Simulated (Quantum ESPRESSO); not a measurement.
Single-point calculation, with input and output: Si₃N₄ (part 1 of 2)

System: Si₃N₄ (P1, 7 atoms in the cell).
Method: Kohn-Sham DFT of a periodic cell, PBE, unnamed-code NC SR PBE, no spin polarisation (Quantum ESPRESSO 7.5).

The structure was built on a prototype by a generator; it need not be a known phase.

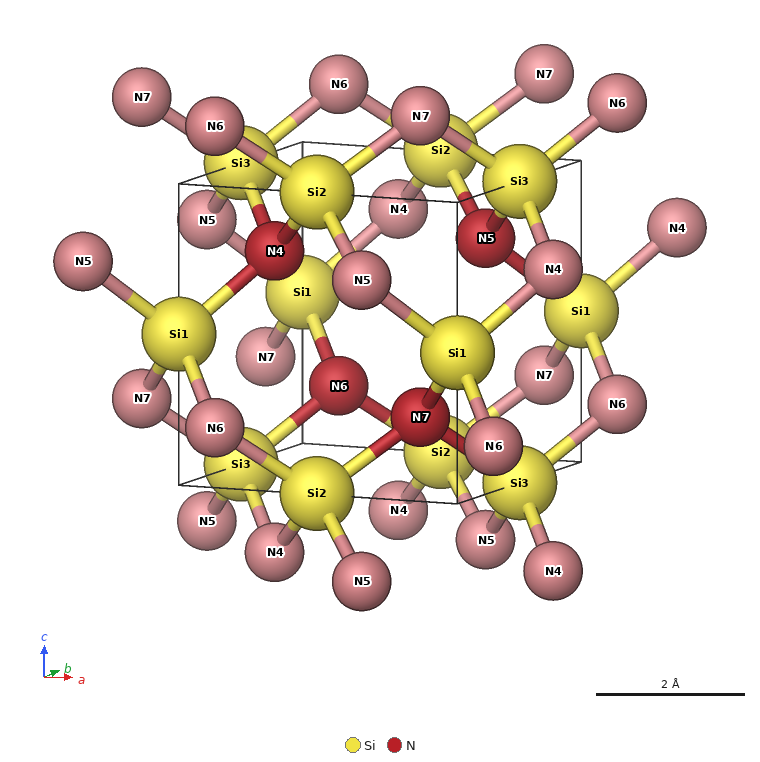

Figure 1. The structure (ball-and-stick view of the cell of the calculation, seen slightly off an axis; neighbours outside the cell are drawn fainter; atoms are numbered from 1 in the order of the input).

Results in brief:

```csv
quantity,value
outcome,converged
space group (tolerance 0.01 Å),P1 (1)
electrons treated,32
free energy,−1529.0685 eV
Fermi energy,9.027 eV
gap on the k-point mesh,2.51 eV
pressure,−2.15 GPa
largest force (length of the vector),0.600 eV/Å
hardware,"1 thread of Arm Neoverse V1, 24 GiB of memory available, shared host"
wall time,82 s
peak memory,0.13 GiB
```

Input file:
```
&CONTROL
  calculation = 'scf'
  prefix = 'pwscf'
  outdir = './tmp'
  pseudo_dir = './pseudo'
  tprnfor = .true.
  tstress = .true.
  disk_io = 'nowf'
/
&SYSTEM
  ibrav = 0
  nat = 7
  ntyp = 2
  ecutwfc = 73
  nbnd = 24
  occupations = 'smearing'
  smearing = 'mv'
  degauss = 0.00734986
/
&ELECTRONS
  conv_thr = 1.4d-09
  electron_maxstep = 120
  mixing_beta = 0.5
/
ATOMIC_SPECIES
Si    28.0850 Si.upf
N     14.0070 N.upf
CELL_PARAMETERS angstrom
   4.1307800000    0.0000000000    0.0000000000
   0.0000000000    4.1307800000    0.0000000000
   0.0000000000    0.0000000000    4.1307800000
ATOMIC_POSITIONS crystal
Si     0.0010490000    0.0002170000    0.5014400000
Si     0.4976610000   -0.0017500000    0.0036380000
Si     0.0029280000    0.4984710000    0.0009470000
N      0.2371510000    0.2405850000    0.7588490000
N      0.7628560000    0.7616620000    0.7609350000
N      0.2369260000    0.7590190000    0.2393140000
N      0.7607110000    0.2403590000    0.2395730000
K_POINTS automatic
4 4 4 0 0 0
```

Command:
```bash
OMP_NUM_THREADS=1 pw.x -in pw.in > pw.out
```

The program's output:
```
This program is part of the open-source Quantum ESPRESSO suite
     for quantum simulation of materials; please cite
         "P. Giannozzi et al., J. Phys.:Condens. Matter 21 395502 (2009);
         "P. Giannozzi et al., J. Phys.:Condens. Matter 29 465901 (2017);
         "P. Giannozzi et al., J. Chem. Phys. 152 154105 (2020);
          URL
     in publications or presentations arising from this work. More details at

     G-vector sticks info
     --------------------
     sticks:   dense  smooth     PW     G-vecs:    dense   smooth      PW
     Sum        1425    1425    421                40099    40099    6355

     Using Slab Decomposition

     bravais-lattice index     =            0
     lattice parameter (alat)  =       7.8060  a.u.
     unit-cell volume          =     475.6558 (a.u.)^3
     number of atoms/cell      =            7
     number of atomic types    =            2
     number of electrons       =        32.00
     number of Kohn-Sham states=           24
     kinetic-energy cutoff     =      73.0000  Ry
     charge density cutoff     =     292.0000  Ry
     scf convergence threshold =      1.4E-09
     mixing beta               =       0.5000
     number of iterations used =            8  plain     mixing
     Exchange-correlation= PBE
                           (   1   4   3   4   0   0   0)

     celldm(1)=   7.806043  celldm(2)=   0.000000  celldm(3)=   0.000000
     celldm(4)=   0.000000  celldm(5)=   0.000000  celldm(6)=   0.000000

     crystal axes: (cart. coord. in units of alat)
               a(1) = (   1.000000   0.000000   0.000000 )
               a(2) = (   0.000000   1.000000   0.000000 )
               a(3) = (   0.000000   0.000000   1.000000 )

     reciprocal axes: (cart. coord. in units 2 pi/alat)
               b(1) = (  1.000000  0.000000  0.000000 )
               b(2) = (  0.000000  1.000000  0.000000 )
               b(3) = (  0.000000  0.000000  1.000000 )

     PseudoPot. # 1 for Si read from file:
     Si.upf
     Pseudo is Norm-conserving + core correction, Zval =  4.0
    unnamed make-channels, of a published file: Generated using ONCVPSP code by D. R.
     Using radial grid of 1510 points,  6 beta functions with:
                l(1) =   0
                l(2) =   0
                l(3) =   1
                l(4) =   1
                l(5) =   2
                l(6) =   2

     PseudoPot. # 2 for N  read from file:
     N.upf
     Pseudo is Norm-conserving + core correction, Zval =  5.0
    unnamed make-channels, of a published file: Generated using ONCVPSP code by D. R.
     Using radial grid of 1058 points,  4 beta functions with:
                l(1) =   0
                l(2) =   0
                l(3) =   1
                l(4) =   1

     atomic species   valence    mass     pseudopotential
     Si                4.00    28.08500     Si( 1.00)
     N                 5.00    14.00700     N ( 1.00)

     No symmetry found

   Cartesian axes

     site n.     atom                  positions (alat units)
         1        Si     tau(   1) = (   0.0010490   0.0002170   0.5014400  )
         2        Si     tau(   2) = (   0.4976610  -0.0017500   0.0036380  )
         3        Si     tau(   3) = (   0.0029280   0.4984710   0.0009470  )
         4        N      tau(   4) = (   0.2371510   0.2405850   0.7588490  )
         5        N      tau(   5) = (   0.7628560   0.7616620   0.7609350  )
         6        N      tau(   6) = (   0.2369260   0.7590190   0.2393140  )
         7        N      tau(   7) = (   0.7607110   0.2403590   0.2395730  )

     number of k points=    36  Marzari-Vanderbilt smearing, width (Ry)=  0.0073
                       cart. coord. in units 2pi/alat
        k(    1) = (   0.0000000   0.0000000   0.0000000), wk =   0.0312500
        k(    2) = (   0.0000000   0.0000000   0.2500000), wk =   0.0625000
        k(    3) = (   0.0000000   0.0000000  -0.5000000), wk =   0.0312500
        k(    4) = (   0.0000000   0.2500000   0.2500000), wk =   0.0625000
        k(    5) = (   0.0000000   0.2500000  -0.5000000), wk =   0.0625000
        k(    6) = (   0.0000000  -0.5000000  -0.5000000), wk =   0.0312500
        k(    7) = (   0.2500000   0.2500000   0.2500000), wk =   0.0625000
        k(    8) = (   0.2500000   0.2500000  -0.5000000), wk =   0.0625000
        k(    9) = (   0.2500000  -0.5000000  -0.5000000), wk =   0.0625000
        k(   10) = (  -0.5000000  -0.5000000  -0.5000000), wk =   0.0312500
        k(   11) = (   0.2500000   0.0000000   0.0000000), wk =   0.0625000
        k(   12) = (   0.0000000   0.2500000   0.0000000), wk =   0.0625000
        k(   13) = (  -0.5000000   0.0000000   0.0000000), wk =   0.0312500
        k(   14) = (   0.0000000  -0.5000000   0.0000000), wk =   0.0312500
        k(   15) = (   0.0000000  -0.2500000   0.2500000), wk =   0.0625000
        k(   16) = (   0.2500000   0.0000000  -0.2500000), wk =   0.0625000
        k(   17) = (  -0.2500000   0.0000000  -0.2500000), wk =   0.0625000
        k(   18) = (   0.2500000  -0.2500000   0.0000000), wk =   0.0625000
        k(   19) = (  -0.2500000  -0.2500000   0.0000000), wk =   0.0625000
        k(   20) = (   0.2500000   0.0000000   0.5000000), wk =   0.0625000
        k(   21) = (  -0.5000000  -0.2500000   0.0000000), wk =   0.0625000
        k(   22) = (   0.0000000  -0.5000000   0.2500000), wk =   0.0625000
        k(   23) = (   0.2500000  -0.5000000   0.0000000), wk =   0.0625000
        k(   24) = (  -0.5000000   0.0000000   0.2500000), wk =   0.0625000
        k(   25) = (  -0.5000000   0.0000000   0.5000000), wk =   0.0312500
        k(   26) = (  -0.5000000   0.5000000   0.0000000), wk =   0.0312500
        k(   27) = (  -0.2500000  -0.2500000   0.2500000), wk =   0.0625000
        k(   28) = (  -0.2500000   0.2500000  -0.2500000), wk =   0.0625000
        k(   29) = (   0.2500000  -0.2500000  -0.2500000), wk =   0.0625000
        k(   30) = (  -0.2500000   0.2500000   0.5000000), wk =   0.0625000
        k(   31) = (  -0.5000000  -0.2500000   0.2500000), wk =   0.0625000
        k(   32) = (   0.5000000  -0.2500000  -0.2500000), wk =   0.0625000
        k(   33) = (  -0.2500000  -0.5000000   0.2500000), wk =   0.0625000
        k(   34) = (  -0.2500000   0.5000000  -0.2500000), wk =   0.0625000
        k(   35) = (  -0.5000000   0.2500000   0.5000000), wk =   0.0625000
        k(   36) = (  -0.5000000   0.5000000   0.2500000), wk =   0.0625000

     Dense  grid:    40099 G-vectors     FFT dimensions: (  45,  45,  45)

     Initial potential from superposition of free atoms

     starting charge      31.9981, renormalised to      32.0000
     Starting wfcs are   28 randomized atomic wfcs

     Self-consistent Calculation

     iteration #  1     ecut=    73.00 Ry     beta= 0.50
     Davidson diagonalization with overlap
     ethr =  1.00E-02,  avg # of iterations =  3.5

     total energy              =    -111.82821187 Ry
     estimated scf accuracy    <       1.93384286 Ry

     iteration #  2     ecut=    73.00 Ry     beta= 0.50
     Davidson diagonalization with overlap
     ethr =  6.04E-03,  avg # of iterations =  2.0

     total energy              =    -112.35963359 Ry
     estimated scf accuracy    <       0.18346043 Ry

     iteration #  3     ecut=    73.00 Ry     beta= 0.50
     Davidson diagonalization with overlap
     ethr =  5.73E-04,  avg # of iterations =  4.3

     total energy              =    -112.38036364 Ry
     estimated scf accuracy    <       0.01750462 Ry

     iteration #  4     ecut=    73.00 Ry     beta= 0.50
     Davidson diagonalization with overlap
     ethr =  5.47E-05,  avg # of iterations =  5.2

     total energy              =    -112.38370499 Ry
     estimated scf accuracy    <       0.00526701 Ry

     iteration #  5     ecut=    73.00 Ry     beta= 0.50
     Davidson diagonalization with overlap
     ethr =  1.65E-05,  avg # of iterations =  6.3

     total energy              =    -112.38438269 Ry
     estimated scf accuracy    <       0.00014190 Ry

     iteration #  6     ecut=    73.00 Ry     beta= 0.50
     Davidson diagonalization with overlap
     c_bands:  1 eigenvalues not converged
     ethr =  4.43E-07,  avg # of iterations =  7.4

     total energy              =    -112.38446232 Ry
     estimated scf accuracy    <       0.00000877 Ry

     iteration #  7     ecut=    73.00 Ry     beta= 0.50
     Davidson diagonalization with overlap
     ethr =  2.74E-08,  avg # of iterations =  2.1

     total energy              =    -112.38446318 Ry
     estimated scf accuracy    <       0.00000216 Ry

     iteration #  8     ecut=    73.00 Ry     beta= 0.50
     Davidson diagonalization with overlap
     ethr =  6.75E-09,  avg # of iterations =  2.2

     total energy              =    -112.38446375 Ry
     estimated scf accuracy    <       0.00000012 Ry

     iteration #  9     ecut=    73.00 Ry     beta= 0.50
     Davidson diagonalization with overlap
     ethr =  3.83E-10,  avg # of iterations =  2.0

     total energy              =    -112.38446376 Ry
     estimated scf accuracy    <       0.00000001 Ry

     iteration # 10     ecut=    73.00 Ry     beta= 0.50
     Davidson diagonalization with overlap
     ethr =  3.25E-11,  avg # of iterations =  3.0

     total energy              =    -112.38446377 Ry
     estimated scf accuracy    <          5.2E-09 Ry

     iteration # 11     ecut=    73.00 Ry     beta= 0.50
     Davidson diagonalization with overlap
     ethr =  1.63E-11,  avg # of iterations =  1.0

     End of self-consistent calculation

          k = 0.0000 0.0000 0.0000 (  4945 PWs)   bands (ev):

    -9.6014  -5.8192  -5.7187  -5.6469  -0.2501  -0.2092   3.8818   3.8941
     3.9163   3.9300   4.9905   5.0479   5.1329   8.1588   8.1977   8.2744
    10.9867  11.1452  11.2431  12.5859  15.1589  15.2659  18.6207  19.8038

          k = 0.0000 0.0000 0.2500 (  5021 PWs)   bands (ev):

    -9.2636  -6.5378  -5.7118  -5.6423   0.0509   0.6685   3.2979   3.5176
     3.5419   3.9860   4.6077   4.9523   5.0514   7.2906   8.0573   8.1013
    11.7402  12.3448  12.4577  13.7255  15.9579  16.4864  18.7524  19.6744

          k = 0.0000 0.0000-0.5000 (  5030 PWs)   bands (ev):

    -8.6534  -7.5168  -5.6672  -5.5960   0.4351   2.2276   2.6109   2.6247
     3.1489   3.1853   5.0036   5.1090   5.2321   6.1365   7.8492   7.9030
    13.2390  14.0573  14.1240  14.2545  16.9333  17.8498  18.6878  18.7486

          k = 0.0000 0.2500 0.2500 (  5027 PWs)   bands (ev):

    -8.9300  -6.5731  -6.2048  -5.7058   0.5529   0.8295   2.2152   3.2801
     3.8657   3.9028   4.3194   5.0996   5.4310   6.9393   7.8630   8.1679
    12.6128  12.9833  13.2393  14.5134  16.9209  17.1695  18.7278  18.7776

          k = 0.0000 0.2500-0.5000 (  5006 PWs)   bands (ev):

    -8.3282  -7.3256  -6.1874  -5.7773   0.6666   1.3835   2.1279   2.2210
     3.7381   4.1849   4.5223   5.0311   5.2610   6.7285   7.8404   8.0118
    13.9111  14.2363  14.7360  15.2149  17.1851  17.2928  17.8424  18.1133

          k = 0.0000-0.5000-0.5000 (  5056 PWs)   bands (ev):

    -7.6655  -7.1330  -6.9913  -6.0061   0.9192   1.0665   1.8113   1.9800
     3.7756   3.8127   4.6355   5.1905   5.8940   6.6570   8.0829   8.2315
    14.6204  14.6311  16.2237  16.4013  16.6566  16.7534  17.4070  18.2618

          k = 0.2500 0.2500 0.2500 (  4977 PWs)   bands (ev):

    -8.6135  -6.4967  -6.3879  -5.9978   0.4186   0.4909   1.8692   3.2570
     3.3386   4.5131   4.6714   5.4086   5.4815   6.7691   8.1594   8.2227
    13.2865  13.4321  13.5067  15.1205  17.1875  17.2868  18.7274  18.9305

          k = 0.2500 0.2500-0.5000 (  5002 PWs)   bands (ev):
```
